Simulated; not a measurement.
Band-structure calculation, with input and output: Al3In2As5 (part 2 of 2)

The same run, continued: Al3In2As5 (10 atoms in the cell); DFT PBE, scalar-relativistic, plane waves, PAW, no spin polarisation; cutoff 420 eV, 10×10×10 k-mesh, Gaussian smearing of 0.02 eV. The structure was made by a generator, so it may or may not be a known phase.

Geometry of the input (Å; fractional positions):
```
-2.0853  2.0853  14.7920
2.0853  -2.0853  14.7920
2.0853  2.0853  -14.7920
Al 0.0471  0.5471  0.5000
Al 0.4529  0.9529  0.5000
Al 0.2500  0.7500  0.5000
In 0.8515  0.3515  0.5000
In 0.6485  0.1485  0.5000
As 0.5934  0.5934  -0.0000
As 0.0000  0.0000  0.0000
As 0.4066  0.4066  -0.0000
As 0.7963  0.7963  -0.0000
As 0.2037  0.2037  0.0000
```

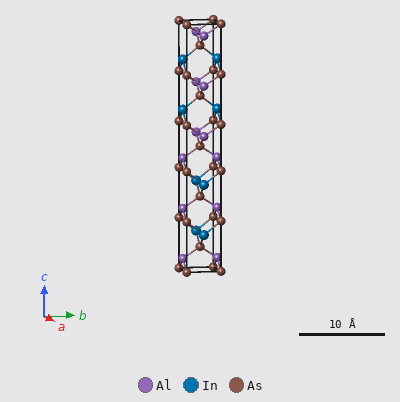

**Figure 1.** The structure as given in the input (ball-and-stick view of the cell 2 times as large as that of the calculation, set on its symmetry axes, seen slightly off an axis). An atom can appear more than once, as a periodic image.

### Output, continued
```
  k-point 1: bands = ["-28.1032", "-28.1032", "-28.1024", "-28.1023", "-28.0993", "-28.0993", "-28.0985", "-28.0984", "-28.0868", "-28.0868", "-28.0858", "-28.0857", "-28.0829", "-28.0829", "-28.0821", "-28.0817", "-28.0810", "-28.0810", "-28.0800", "-28.0799", "-28.0406", "-28.0344", "-28.0344", "-28.0312", "-28.0258", "-7.6440", "-7.6406", "-7.5266", "-7.5265", "-7.5184", "-7.5179", "-7.4525", "-7.4509", "-7.4468", "-7.4467", "-4.9583", "-4.5366", "-4.4434", "-3.4936", "-3.4716", "1.3898", "1.5477", "3.1797", "3.4981", "4.1070", "4.1720", "4.3585", "4.3868", "5.1174", "5.1766", "5.3956", "5.8271", "5.9991", "6.1315", "6.2886", "8.5077", "8.7220", "8.9630", "9.3237", "9.5112", "9.5643", "9.8225", "9.8524", "10.1905", "10.3073", "11.1093", "11.2587", "11.7177", "11.9274", "12.1380", "12.2367", "13.3513", "13.3958", "13.8477", "14.0438", "14.3760", "15.0729", "15.1349", "15.3773", "15.4658"]
  k-point 2: bands = ["-28.1033", "-28.1033", "-28.1025", "-28.1022", "-28.0991", "-28.0991", "-28.0983", "-28.0982", "-28.0868", "-28.0868", "-28.0860", "-28.0856", "-28.0830", "-28.0830", "-28.0821", "-28.0818", "-28.0808", "-28.0808", "-28.0797", "-28.0797", "-28.0402", "-28.0345", "-28.0345", "-28.0313", "-28.0257", "-7.6275", "-7.6241", "-7.5537", "-7.5536", "-7.5197", "-7.5192", "-7.4559", "-7.4559", "-7.4453", "-7.4439", "-4.6022", "-4.2390", "-4.1408", "-3.4133", "-3.3686", "1.3666", "1.4860", "2.4515", "2.6691", "3.5699", "3.5707", "3.8461", "4.2485", "4.3068", "4.5614", "4.6738", "5.5297", "5.6557", "5.8405", "6.1257", "9.2335", "9.3062", "9.4738", "9.8933", "10.1342", "10.2950", "10.7094", "10.8650", "11.0202", "11.4021", "11.4998", "11.5572", "11.5923", "11.8051", "11.9461", "12.2095", "12.3066", "12.5109", "13.1498", "13.7752", "14.3712", "14.4437", "14.5082", "15.1784", "15.1932"]
  k-point 101: bands = ["-28.1032", "-28.1032", "-28.1023", "-28.1023", "-28.0994", "-28.0994", "-28.0986", "-28.0985", "-28.0867", "-28.0867", "-28.0857", "-28.0857", "-28.0829", "-28.0829", "-28.0821", "-28.0816", "-28.0811", "-28.0811", "-28.0800", "-28.0800", "-28.0407", "-28.0344", "-28.0344", "-28.0312", "-28.0259", "-7.6515", "-7.6486", "-7.5156", "-7.5156", "-7.5153", "-7.5153", "-7.4553", "-7.4539", "-7.4434", "-7.4434", "-4.9835", "-4.9320", "-4.0921", "-4.0456", "-3.2600", "1.0708", "2.2407", "2.7774", "4.3080", "4.3080", "4.7193", "4.7193", "5.0809", "5.0809", "5.1871", "5.2801", "6.2080", "6.2080", "6.3403", "6.3403", "8.0114", "8.3538", "8.3879", "8.6225", "8.8479", "8.8989", "9.4530", "9.8306", "10.2029", "10.3151", "11.1186", "11.1186", "11.1525", "11.1525", "13.4341", "13.5844", "13.5844", "13.8491", "13.8491", "14.2152", "14.6137", "14.8070", "15.1913", "15.2836", "15.4303"]
--- Löwdin populations: 10 sites ---
  site symbol       q [e]
     0     Al      2.6131
     1     Al      2.6131
     2     Al      2.6100
     3     In     12.7089
     4     In     12.7089
     5     As     15.2958
     6     As     15.3335
     7     As     15.2958
     8     As     15.2959
     9     As     15.2959
  spilling = 0.002084 (of n_electrons = 110.000000)
--- Bader charges: 10 sites ---
  site symbol  charge [e]  shift [e]
     0     Al      1.9182     0.0013
     1     Al      1.9182     0.0013
     2     Al      1.9234     0.0013
     3     In      0.7438     0.0020
     4     In      0.7438     0.0020
     5     As     -1.3389     0.0003
     6     As     -1.9029     0.0013
     7     As     -1.3389     0.0003
     8     As     -1.3334     0.0003
     9     As     -1.3333     0.0003
  estimated error of the sums over rays = 4.2e-4 e
```

### File bader_charges.tsv
```
# site	symbol	x_ang	y_ang	z_ang	partial_charge_e	electrons	volume_ang3	relative_density_drop	shared_charge_e	partial_wave_shift_e
# quadrature_error_electrons = 4.2e-4
0	Al	2.0853	0.0000	1.3937	1.91820	11.08180	9.01	-	1.91820	0.00134
1	Al	2.0853	0.0000	13.3982	1.91818	11.08182	9.01	-	1.91818	0.00134
2	Al	2.0853	0.0000	7.3960	1.92343	11.07657	8.97	-	1.92343	0.00135
3	In	0.0000	2.0853	10.3982	0.74379	48.25621	23.99	-	0.74379	0.00199
4	In	0.0000	2.0853	4.3937	0.74380	48.25620	23.99	-	0.74380	0.00199
5	As	0.0000	0.0000	17.5555	-1.33892	34.33892	35.76	-	-1.33892	0.00033
6	As	0.0000	0.0000	0.0000	-1.90285	34.90285	39.34	-	-1.90285	0.00135
7	As	0.0000	0.0000	12.0284	-1.33892	34.33892	35.76	-	-1.33892	0.00033
8	As	0.0000	0.0000	23.5590	-1.33336	34.33336	35.74	-	-1.33336	0.00032
9	As	0.0000	0.0000	6.0249	-1.33335	34.33335	35.74	-	-1.33335	0.00032
```

### File populations.tsv
```
# site	symbol	l	j	q
# orbitals = lowdin
# n_electrons = 110.000000
# spilling = 0.002084
0	Al	0_3S	-	0.917028
0	Al	1_3P	-	1.696042
1	Al	0_3S	-	0.917028
1	Al	1_3P	-	1.696042
2	Al	0_3S	-	0.913971
2	Al	1_3P	-	1.695995
3	In	0_5S	-	1.085778
3	In	1_5P	-	1.639277
3	In	2_4D	-	9.983870
4	In	0_5S	-	1.085778
4	In	1_5P	-	1.639277
4	In	2_4D	-	9.983870
5	As	0_4S	-	1.509081
5	As	1_4P	-	3.789693
5	As	2_3D	-	9.997007
6	As	0_4S	-	1.493928
6	As	1_4P	-	3.842880
6	As	2_3D	-	9.996652
7	As	0_4S	-	1.509081
7	As	1_4P	-	3.789693
7	As	2_3D	-	9.997007
8	As	0_4S	-	1.511727
8	As	1_4P	-	3.787229
8	As	2_3D	-	9.996953
9	As	0_4S	-	1.511727
9	As	1_4P	-	3.787229
9	As	2_3D	-	9.996953
```

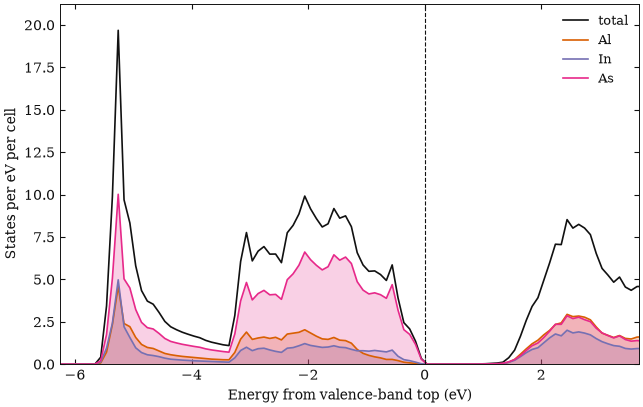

**Figure 2.** Density of states (projected on Löwdin-orthogonalised atomic shells), with energies from the valence-band top. There is a gap of 0.68 eV on the k-point mesh.

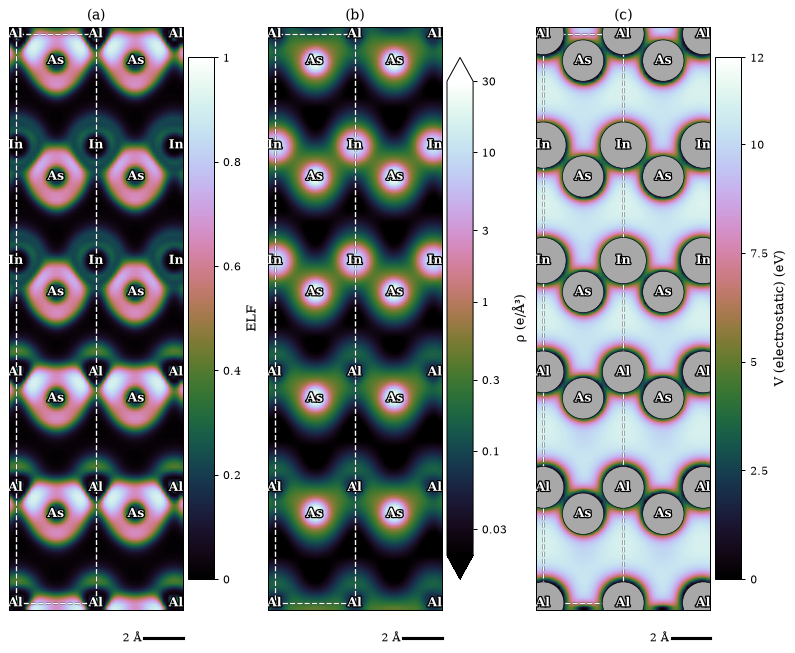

**Figure 3.** (a) ELF; (b) valence charge density (pseudo); (c) electrostatic potential (local pseudopotential plus Hartree) felt by an electron on the (010) plane of the conventional cell. Grey discs, where drawn, cover atomic cores. Atoms in the plane: Al, In and As. In–As (2.65 Å): ρ is about 0.4 e/Å³ halfway; the ELF peaks at about 0.75 between the atoms, as expected for localised, shared-pair bonding. Away from the nuclei the density in this plane falls to 0.01 e/Å³ at its lowest. Outside the cores the potential energy rises away from the atoms and is highest about 2.5 Å from the nearest atoms; outside the discs it spans about 10 eV, and its zero is arbitrary. In a PAW calculation such maps are meaningful between the atoms, not at the nuclei.

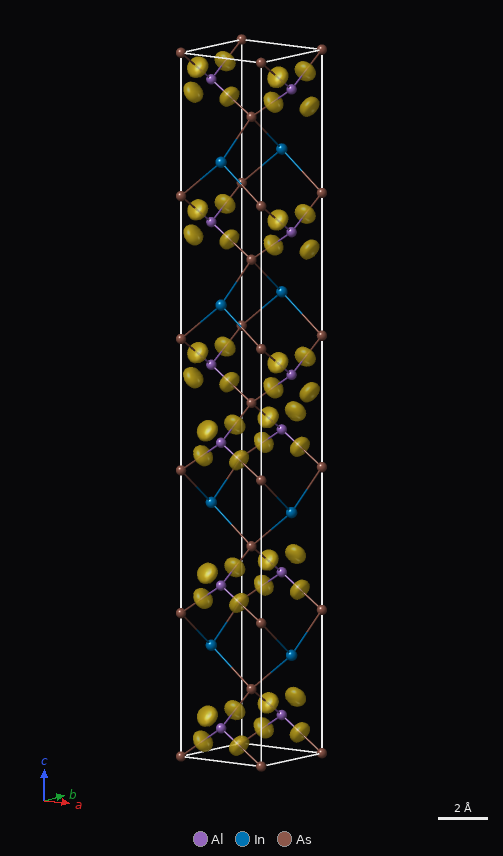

**Figure 4.** Isosurface of the ELF at 0.85 (yellow), seen at an oblique angle. Core shells and regions of very low density are left out. Sticks mark near contacts. The outline is the cell set on symmetry axes. Profiles from the grid: Al–As (2.49 Å): the ELF peaks at about 0.90 between the atoms, which marks a shared electron pair. In–As (2.65 Å): the ELF peaks at about 0.75 between the atoms (a covalent bond).

The PBE single point behind this (10 atoms in its input) took 2.5 min (wall time) on 4 threads of Intel Xeon 6975P-C (Granite Rapids), with a peak memory of 3.5 GiB. The command was `dft run input.yaml --threads 4 --pin off --max-ram 8192MiB --backend cpu --events-out ev --progress --plain --runs-dir out`. The host was shared, so the time is rough. The program was a development build.
